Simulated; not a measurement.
**Run report: SiO$_{2}$, geometry relaxation**

- system: SiO$_{2}$ (disordered cell, 18 atoms in the cell)
- method: DFT PBE, scalar-relativistic, plane waves, PAW, no spin polarisation

It belongs to a series of runs on one base structure; here: the last frame of the dynamics, relaxed further on a centred mesh.

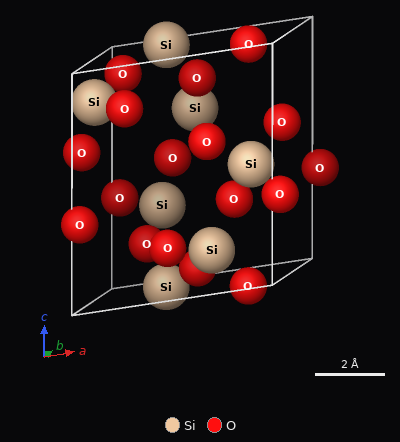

The input geometry (spheres-only view of the cell of the calculation, seen slightly off an axis). An atom can appear more than once, as a periodic image.

The input:
```yaml
crystal:
  lattice:
    - [6.046072619, -0.0654365891, 0.5751860056]
    - [-0.0756842807, 6.6033843729, 0.0008732872]
    - [0.5508494497, 0.0336294232, 7.1026112021]
  atoms:
    - { symbol: Si, position: [0.3530891295, 0.5899860972, 0.0096899263] }
    - { symbol: Si, position: [0.0615999485, 0.2525936185, 0.8454464995] }
    - { symbol: Si, position: [0.2688294551, 0.9143245735, 0.3211633684] }
    - { symbol: Si, position: [0.6474399225, 0.251764989, 0.1610716511] }
    - { symbol: Si, position: [0.8581494736, 0.1753007213, 0.4987731507] }
    - { symbol: Si, position: [0.4295081262, 0.9227210395, 0.7016767163] }
    - { symbol: O, position: [0.2315904356, 0.7229880105, 0.187535948] }
    - { symbol: O, position: [0.7472920692, 0.3173071159, 0.3528631345] }
    - { symbol: O, position: [0.3365455781, 0.829237269, 0.5181173051] }
    - { symbol: O, position: [0.463490989, 0.0682183906, 0.2125000579] }
    - { symbol: O, position: [0.8463316911, 0.1710223199, 0.9974498633] }
    - { symbol: O, position: [0.1637260876, 0.4549086212, 0.9293428391] }
    - { symbol: O, position: [0.0331343833, 0.0294664394, 0.3681709884] }
    - { symbol: O, position: [0.6650538768, 0.0413972718, 0.6316695533] }
    - { symbol: O, position: [0.537774616, 0.4483174862, 0.0806519482] }
    - { symbol: O, position: [0.2468560021, 0.0758981969, 0.8158199333] }
    - { symbol: O, position: [0.4770968027, 0.7396525146, 0.8405511344] }
    - { symbol: O, position: [0.9866667271, 0.3095193916, 0.6411863773] }
  symmetry: { detect: false }
basis:
  ecutwfc: 420
kpoints:
  mp_grid: { grid: [3, 2, 2] }
hamiltonian:
  xc: pbe
scf:
  occupations: { method: gaussian, width: 0.1 }
  lower_state_search: "off"
output:
  forces: true
  stress: true
  eigenvalues: true
relax:
  adjacent_minimum: "off"
  f_tol: 0.04
  max_steps: 25
  cell: { stress_tol: 0.3 }
```

Launch command:
```bash
dft run input.yaml --threads 2 --pin off --max-ram 5120MiB --backend cpu --events-out ev --progress --plain --runs-dir out
```

What the program printed:
```
Engine: dft, x86_64-unknown-linux-gnu
Pseudopotentials: kind: paw
Pseudopotential: Si, paw, valence charge 4, recommended cutoff 420 eV (normal), Si.paw
Pseudopotential: O, paw, valence charge 6, recommended cutoff 420 eV (normal), O.paw
Functional definition: PBE
  parameter kappa = 0.804
  parameter beta = 0.06672455060314922
  exchange = pbe_x(kappa = kappa, mu = beta*pi^2/3)
  correlation = pbe_c(beta = beta)
Crystal: 18 atoms, lattice volume = 281.439 Å³
Basis set: ecut = 420 eV, 5477 PW (Γ), exchange–correlation on 90×90×96 points (8 copies of the dense FFT grid, shifted against one another)
Bands: 66, of which v1, the nominal top of the filled ones, is band 48 counted from 1 (47 counted from 0)
Symmetry: 1 space group operations
k-points: 8 of 12 (time reversal used)
Non-local potential: Si, projectors of the file, l = 0: 2, l = 1: 2, l = 2: 2
Non-local potential: O, projectors of the file, l = 0: 2, l = 1: 2, l = 2: 1
PAW form: soft (Blöchl's): semilocal exchange-correlation on the pseudo side does not see the compensation charge
PAW one-centre angular grid: Si, 110 points (default); XC on 64 Gauss nodes
PAW one-centre angular grid: O, 110 points (default); XC on 64 Gauss nodes
Initial density: superposition of atomic densities (neutral atoms: chi_scale 0, normalization atom), corrected by the library's trained network
Initial wavefunctions: pseudopotential atomic-orbital guess
Functional: x = pbe(κ = 0.804, μ = 0.2195149727645171), c = pbe(β = 0.06672455060314922)
SCF iter   1: F=—  HF=-10644.236910 eV  |F-HF|=—  |Δ(HF+E_count)|=         —  Δρ=1.72e-3  dr2=7.82e-3  ethr=1.77e-3  ⟨swp⟩=7.1  Hψ=2744  notcnv=0  defer=9
preconditioner: auto → Resta (q_TF=auto, 2.281 Å⁻¹)  ε∞=2.7  [insulator: Δε(μ)=5.618 eV  Ē_g=16.396 eV  σ=0.100 eV  W_gap=1.00  n_scr=56 (ndim 8)  ℏωp=21.7 eV  f_vac=0.268  D(μ)=0.00/eV (n_scr^D=0)  ε∞_Penn≈2.7]
SCF iter   2: F=—  HF=-10644.238726 eV  |F-HF|=—  |Δ(HF+E_count)|=   1.82e-3  Δρ=7.12e-4  dr2=1.13e-3  ethr=8.14e-6  ⟨swp⟩=2.0  Hψ=893  notcnv=0  defer=17
SCF iter   3: F=—  HF=-10644.239026 eV  |F-HF|=—  |Δ(HF+E_count)|=   3.00e-4  Δρ=3.08e-4  dr2=3.36e-4  ethr=1.18e-6  ⟨swp⟩=3.0  Hψ=789  notcnv=0  defer=17
SCF iter   4: F=—  HF=-10644.238948 eV  |F-HF|=—  |Δ(HF+E_count)|=   7.80e-5  Δρ=6.55e-5  dr2=1.68e-5  ethr=3.50e-7  ⟨swp⟩=2.0  Hψ=681  notcnv=0  defer=17
SCF iter   5: F=—  HF=-10644.238855 eV  |F-HF|=—  |Δ(HF+E_count)|=   9.37e-5  Δρ=3.94e-5  dr2=3.87e-6  ethr=1.75e-8  ⟨swp⟩=2.0  Hψ=720  notcnv=0  defer=17
SCF iter   6: F=—  HF=-10644.238853 eV  |F-HF|=—  |Δ(HF+E_count)|=   1.26e-6  Δρ=1.72e-5  dr2=7.05e-7  ethr=4.03e-9  ⟨swp⟩=2.0  Hψ=769  notcnv=0  defer=17
SCF iter   7: F=-10644.238853 eV  HF=-10644.238853 eV  |F-HF|=3.57e-8  |Δ(HF+E_count)|=   2.62e-7  Δρ=3.23e-6  dr2=4.06e-8  ethr=1.04e-10  ⟨swp⟩=12.2  Hψ=3121  notcnv=0
SCF 1 converged in 7 iterations: F = -10644.238853 eV  dr2 = 4.06e-8
  greatest PAW one-centre occupation: 0.863 electrons in one spin orbital (limit 2), on the O atom at site 8 (counted from 0), in its partial waves of l = 0
relax step   1: F+E_penalty+E_count = -10644.23885316 eV  Δ(F+E_penalty+E_count) = +0.000e0 eV  max|allowed force component| = 2.949e-2 eV/Å  Δτ_max = 0.0000 Å  P = +0.069 GPa  Ω = 281.439 Å³  (7 SCF iters, dr2 threshold 1.00e-7 eV, accepted)
Initial density: handed on by an earlier stage of this run
Initial wavefunctions: pseudopotential atomic-orbital guess (no wavefunctions were taken with the density)
iter 1 solved again at ethr=5.10e-8 eV; its pass at ethr=3.10e-3 eV (dr2=4.90e-5 eV) is discarded
SCF iter   1: F=—  HF=-10644.238939 eV  |F-HF|=—  |Δ(HF+E_count)|=         —  Δρ=3.88e-6  dr2=4.64e-8  ethr=5.10e-8  ⟨swp⟩=3.9  Hψ=4377  notcnv=0
preconditioner: auto → Resta (q_TF=auto, 2.281 Å⁻¹)  ε∞=2.7  [insulator: Δε(μ)=5.658 eV  Ē_g=16.415 eV  σ=0.100 eV  W_gap=1.00  n_scr=56 (ndim 8)  ℏωp=21.7 eV  f_vac=0.266  D(μ)=0.00/eV (n_scr^D=0)  ε∞_Penn≈2.7]
SCF iter   2: F=—  HF=-10644.238853 eV  |F-HF|=—  |Δ(HF+E_count)|=   8.63e-5  Δρ=2.26e-6  dr2=1.91e-8  ethr=4.84e-11  ⟨swp⟩=3.5  Hψ=1258  notcnv=0
SCF iter   3: F=-10644.238853 eV  HF=-10644.238853 eV  |F-HF|=7.06e-9  |Δ(HF+E_count)|=   8.68e-9  Δρ=1.14e-6  dr2=6.37e-9  ethr=6.75e-12  ⟨swp⟩=7.9  Hψ=2332  notcnv=0
SCF 2 converged in 3 iterations: F = -10644.238853 eV  dr2 = 6.37e-9
relax step   2: F+E_penalty+E_count = -10644.23885316 eV  Δ(F+E_penalty+E_count) = -6.343e-9 eV  max|allowed force component| = 2.950e-2 eV/Å  Δτ_max = 0.0000 Å  P = +0.069 GPa  Ω = 281.439 Å³  stress off target by 2.88e-1 GPa  SCF on the basis re-selected at this cell (its energy is not comparable with the rows above)  (3 SCF iters)
```

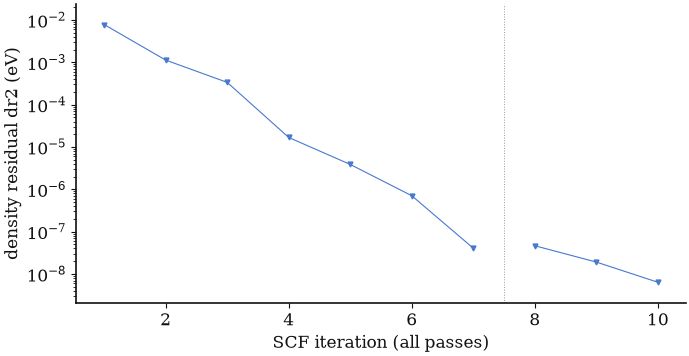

Convergence of the self-consistent field: density residual dr2 against the SCF iteration. The dotted lines part the SCF passes of the relaxation: geometry steps, rejected trials and re-solves on a re-selected basis. The passes take 7 and 3 iterations.

```
basis re-selected at this cell: Δ(F+E_penalty+E_count) = -6.343e-9 eV, ΔP = -0.000 GPa vs the last step (what re-selecting the basis moved, of the pressure what is left beyond the Pulay correction that the steps carried, after the strain that the cell walked since its last selection, with what the two solves' SCF thresholds leave and, on support functions, any second-order correction that the steps lacked; it is no measure of the basis error at this ecutwfc). This SCF's stress stands 2.88e-1 GPa from its target on what of the cell is left free (relax.cell.stress_tol is 3.00e-1 GPa) and its largest allowed force component is 2.95e-2 eV/Å (relax.f_tol is 4.00e-2 eV/Å): within both
SCF converged after 3 iterations
Free energy (F): -10644.238853 eV
Harris-Foulkes:  -10644.238853 eV  (|F-HF|=7.06e-9)
Internal energy: -10644.238853 eV  (E = F + TS)
E sigma→0 (E₀):  -10644.238853 eV
Fermi energy:    3.333603 eV
--- Per-component energies (eV) ---
  E_band       = -597.520320
  E_kinetic    = 2408.151116
  E_local      = -7535.412469  (includes V_loc(G=0)·N_el)
  E_nonlocal   = 718.865439
  E_hartree    = 2844.508055
  E_xc         = -1223.324810
  E_vxc        = -1419.641369  (∫ρ·V_xc dr)
  E_paw        = -4986.517828  (= ΣΔE_a)
  E_vpaw       = -458.530650  (= ΣTr[D̂ρ^β])
  E_aug_tail   = 0.031086  (compensation charges beyond the density's cutoff)
  E_ewald      = -2870.539443
  E_smearing   = -0.000000  (= −TS)
  E_closure    = -0.000000  (closes the sum)
  Σ components = -10644.238853   (vs F -10644.238853, Δ=0.00e0)
--- Forces (eV/Å), atoms counted from 1 ---
  atom   1  Si    -0.02949601    -0.00598372    -0.00150460
  atom   2  Si     0.00684895     0.02686814     0.00510903
  atom   3  Si    -0.00193581    -0.01155118    -0.00951437
  atom   4  Si     0.00983838    -0.01289026     0.00535637
  atom   5  Si     0.01274256     0.00895401     0.00317730
  atom   6  Si    -0.01364765     0.00368272    -0.01720170
  atom   7  O      0.01417947     0.00386253    -0.01268004
  atom   8  O     -0.01465514    -0.01590520     0.00550030
  atom   9  O      0.02595777     0.00561532    -0.01014214
  atom  10  O     -0.00309206     0.00831994     0.00303405
  atom  11  O      0.00193448     0.00684267     0.00881994
  atom  12  O     -0.00680994    -0.00378503    -0.00049290
  atom  13  O     -0.01673836     0.01026779     0.01123726
  atom  14  O     -0.00541965    -0.01023162     0.01376386
  atom  15  O      0.01005035     0.02104164    -0.01163582
  atom  16  O      0.00485187    -0.01687485     0.01185161
  atom  17  O      0.00487701    -0.00976250    -0.01338104
  atom  18  O      0.00051217    -0.00846620     0.00869984
  max |Σ_I F_I| component: 4.18e-6 eV/Å
--- Stress (GPa, compression-positive) ---
        0.013419       0.126013       0.067742
        0.126014       0.035961       0.117142
        0.067734       0.117144       0.158025
  P = ⅓ Tr σ = 0.0691 GPa (0.691 kbar)
--- Band table (eV; the first three rows and the last of 8) ---
  k-point 0: bands = ["-18.6857", "-17.8147", "-17.7671", "-17.7499", "-17.2514", "-17.2178", "-16.7276", "-16.6926", "-16.6757", "-16.6391", "-16.6331", "-16.5963", "-7.9163", "-7.8457", "-6.9067", "-6.5462", "-6.3670", "-5.1114", "-4.9205", "-4.8033", "-4.4952", "-4.3788", "-4.1892", "-4.0009", "-2.7729", "-2.6257", "-2.2313", "-2.1071", "-1.9922", "-1.9419", "-1.6211", "-1.5265", "-1.3076", "-1.2732", "-1.1603", "-1.1433", "-0.9249", "-0.8794", "-0.8556", "-0.7048", "-0.4641", "-0.3847", "-0.3038", "0.0502", "0.2126", "0.2980", "0.4150", "0.5047", "6.1624", "9.0654", "9.1500", "9.2629", "9.4588", "9.6952", "9.7353", "10.0853", "10.4044", "10.6616", "10.8416", "11.0441", "11.1075", "11.2523", "11.5859", "11.6571", "11.6984", "11.9907"]
  k-point 1: bands = ["-18.4203", "-18.4162", "-17.5901", "-17.5518", "-17.2797", "-17.2509", "-16.7198", "-16.6976", "-16.6853", "-16.6248", "-16.6154", "-16.5888", "-7.8043", "-7.6886", "-7.3610", "-7.0813", "-5.2180", "-5.1620", "-4.9051", "-4.7539", "-4.7285", "-4.6743", "-4.3245", "-3.7123", "-2.6086", "-2.5786", "-2.2231", "-2.1832", "-2.0477", "-1.9125", "-1.8321", "-1.5499", "-1.2907", "-1.2470", "-1.1508", "-1.1129", "-1.0412", "-0.8897", "-0.8117", "-0.7271", "-0.4709", "-0.2508", "-0.2238", "-0.1047", "0.0108", "0.3461", "0.4792", "0.5000", "7.3375", "7.3722", "9.3314", "9.4255", "9.6370", "9.8622", "9.9316", "10.0093", "10.2632", "10.5126", "10.6395", "10.8549", "10.9460", "11.2871", "11.3588", "11.3898", "11.8518", "12.2455"]
  k-point 2: bands = ["-18.5426", "-18.2401", "-17.7503", "-17.4509", "-17.2765", "-17.2230", "-16.7206", "-16.6949", "-16.6827", "-16.6398", "-16.6303", "-16.5942", "-7.8745", "-7.7516", "-7.3228", "-6.6806", "-5.9116", "-4.9280", "-4.8264", "-4.7275", "-4.6116", "-4.4223", "-4.3654", "-4.1068", "-2.8020", "-2.5758", "-2.1746", "-1.9686", "-1.9606", "-1.8958", "-1.6110", "-1.5250", "-1.4535", "-1.3953", "-1.3408", "-1.1412", "-0.9734", "-0.8468", "-0.8300", "-0.5831", "-0.4534", "-0.2384", "-0.1941", "-0.1445", "0.1136", "0.3532", "0.3925", "0.4688", "7.1963", "7.7514", "9.2920", "9.4970", "9.7771", "9.9452", "9.9970", "10.0988", "10.1873", "10.2169", "10.3902", "10.9445", "11.0121", "11.0710", "11.2891", "11.4644", "11.7693", "11.8116"]
  k-point 7: bands = ["-18.3085", "-18.1958", "-17.9152", "-17.7463", "-17.6321", "-16.7268", "-16.6892", "-16.6767", "-16.6646", "-16.6366", "-16.6180", "-16.6044", "-8.7078", "-7.1290", "-6.7340", "-6.4552", "-5.9301", "-5.6912", "-4.8999", "-4.7501", "-4.5345", "-4.4858", "-4.2314", "-4.0112", "-2.8050", "-2.4876", "-2.3684", "-2.2691", "-1.8938", "-1.8364", "-1.7364", "-1.5419", "-1.4500", "-1.2690", "-1.2018", "-0.9379", "-0.9109", "-0.8081", "-0.7175", "-0.5729", "-0.5192", "-0.4978", "-0.1833", "-0.0576", "0.1098", "0.3026", "0.4058", "0.4577", "8.2767", "8.5480", "8.8089", "9.0374", "9.3956", "9.4477", "9.5664", "9.7157", "9.9291", "10.1140", "10.3183", "10.4990", "10.8301", "11.1563", "11.2775", "11.6348", "11.7774", "12.0702"]
--- Relaxed structure (1 steps of the walk, 1 accepted, 1 SCFs on fresh bases) ---
  F+E_penalty+E_count = -10644.23885316 eV   max|allowed force component| = 2.950e-2 eV/Å   (the final SCF, on the basis selected at the relaxed cell)
  cell:  # Å, volume = 281.4394 Å³
    - [6.046072619, -0.0654365891, 0.5751860056]
    - [-0.0756842807, 6.6033843729, 0.0008732872]
    - [0.5508494497, 0.0336294232, 7.1026112021]
  atoms:
    - { symbol: Si, position: [0.35308912949999993, 0.5899860971999998, 0.009689926300000005] }
    - { symbol: Si, position: [0.061599948500000015, 0.25259361849999995, 0.8454464995] }
    - { symbol: Si, position: [0.2688294551, 0.9143245734999997, 0.32116336840000004] }
    - { symbol: Si, position: [0.6474399225, 0.251764989, 0.1610716511] }
    - { symbol: Si, position: [0.8581494736000002, 0.17530072129999996, 0.4987731507] }
    - { symbol: Si, position: [0.42950812619999995, 0.9227210395, 0.7016767163] }
    - { symbol: O, position: [0.2315904356, 0.7229880104999998, 0.187535948] }
    - { symbol: O, position: [0.7472920692, 0.3173071158999999, 0.3528631345] }
    - { symbol: O, position: [0.3365455781000001, 0.8292372689999998, 0.5181173051000001] }
    - { symbol: O, position: [0.46349098899999996, 0.0682183906, 0.21250005790000004] }
    - { symbol: O, position: [0.8463316910999998, 0.1710223199, 0.9974498633000002] }
    - { symbol: O, position: [0.1637260876, 0.4549086211999999, 0.9293428391] }
    - { symbol: O, position: [0.0331343833, 0.0294664394, 0.36817098840000007] }
    - { symbol: O, position: [0.6650538768, 0.0413972718, 0.6316695533] }
    - { symbol: O, position: [0.537774616, 0.4483174861999999, 0.08065194820000002] }
    - { symbol: O, position: [0.24685600209999997, 0.07589819689999999, 0.8158199333000001] }
    - { symbol: O, position: [0.4770968027, 0.7396525145999999, 0.8405511344] }
    - { symbol: O, position: [0.9866667270999999, 0.3095193916, 0.6411863773] }
```

Trajectory as extended XYZ (Å, eV, eV/Å), 2 frames, from step=1 to step=2:
```
18
Lattice="6.0461 -0.0654 0.5752 -0.0757 6.6034 0.0009 0.5508 0.0336 7.1026" Properties=species:S:1:pos:R:3:forces:R:3 step=1 energy=-10644.23885 pressure_GPa=0.07
Si    2.0955    3.8731    0.2724   -0.0295  -0.0060  -0.0015
Si    0.8190    1.6924    6.0405    0.0069   0.0269   0.0051
Si    1.7331    6.0308    2.4365   -0.0019  -0.0116  -0.0095
Si    3.9841    1.6256    1.5166    0.0098  -0.0129   0.0053
Si    5.4499    1.1182    4.0363    0.0127   0.0090   0.0032
Si    2.9135    6.0886    5.2316   -0.0137   0.0037  -0.0172
O     1.4488    4.7653    1.4658    0.0142   0.0039  -0.0127
O     4.6885    2.0583    2.9364   -0.0147  -0.0159   0.0055
O     2.2574    5.4712    3.8743    0.0260   0.0056  -0.0101
O     2.9142    0.4273    1.7760   -0.0031   0.0083   0.0030
O     5.6535    1.1075    7.5714    0.0019   0.0068   0.0088
O     1.4674    3.0245    6.6953   -0.0068  -0.0038  -0.0005
O     0.4009    0.2048    2.6341   -0.0167   0.0103   0.0112
O     4.3658    0.2511    4.8691   -0.0054  -0.0102   0.0138
O     3.2619    2.9279    0.8826    0.0101   0.0210  -0.0116
O     1.9362    0.5125    5.9365    0.0049  -0.0169   0.0118
O     3.2916    4.8813    6.2452    0.0049  -0.0098  -0.0134
O     6.2952    2.0009    5.1219    0.0005  -0.0085   0.0087
18
Lattice="6.0461 -0.0654 0.5752 -0.0757 6.6034 0.0009 0.5508 0.0336 7.1026" Properties=species:S:1:pos:R:3:forces:R:3 step=2 energy=-10644.23885 pressure_GPa=0.07
Si    2.0955    3.8731    0.2724   -0.0295  -0.0060  -0.0015
Si    0.8190    1.6924    6.0405    0.0068   0.0269   0.0051
Si    1.7331    6.0308    2.4365   -0.0019  -0.0116  -0.0095
Si    3.9841    1.6256    1.5166    0.0098  -0.0129   0.0054
Si    5.4499    1.1182    4.0363    0.0127   0.0090   0.0032
Si    2.9135    6.0886    5.2316   -0.0136   0.0037  -0.0172
O     1.4488    4.7653    1.4658    0.0142   0.0039  -0.0127
O     4.6885    2.0583    2.9364   -0.0147  -0.0159   0.0055
O     2.2574    5.4712    3.8743    0.0260   0.0056  -0.0101
O     2.9142    0.4273    1.7760   -0.0031   0.0083   0.0030
O     5.6535    1.1075    7.5714    0.0019   0.0068   0.0088
O     1.4674    3.0245    6.6953   -0.0068  -0.0038  -0.0005
O     0.4009    0.2048    2.6341   -0.0167   0.0103   0.0112
O     4.3658    0.2511    4.8691   -0.0054  -0.0102   0.0138
O     3.2619    2.9279    0.8826    0.0100   0.0210  -0.0116
O     1.9362    0.5125    5.9365    0.0049  -0.0169   0.0119
O     3.2916    4.8813    6.2452    0.0049  -0.0098  -0.0134
O     6.2952    2.0009    5.1219    0.0005  -0.0085   0.0087
```

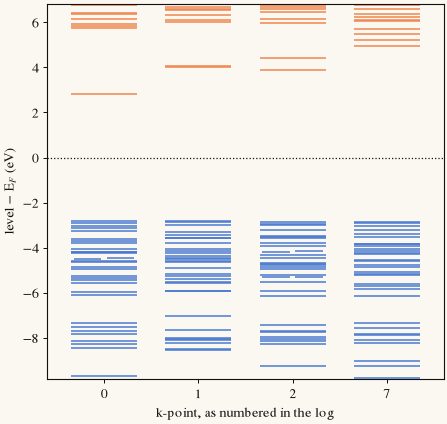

Kohn–Sham levels near the Fermi level (dotted) at the few k-points that the log prints; levels within 0.02 eV of each other stand side by side. Among these points the highest filled and lowest empty levels are 5.66 eV apart, which is the gap on the mesh.

Key numbers:

| quantity | value |
| --- | --- |
| outcome | converged |
| electrons treated | 96 |
| free energy | −10644.2389 eV |
| Fermi energy | 3.334 eV |
| gap on the k-point mesh | 5.66 eV |
| pressure | 0.07 GPa |
| final volume | 281.44 Å³ |
| largest force (length of the vector) at the end | 0.030 eV/Å |
| hardware | 2 threads of Intel Xeon @ 2.50GHz (Skylake/Cascade Lake), 189 GiB of memory available, shared host |
| wall time | 24 s (CPU time 46 s) |
| peak memory | 0.57 GiB |
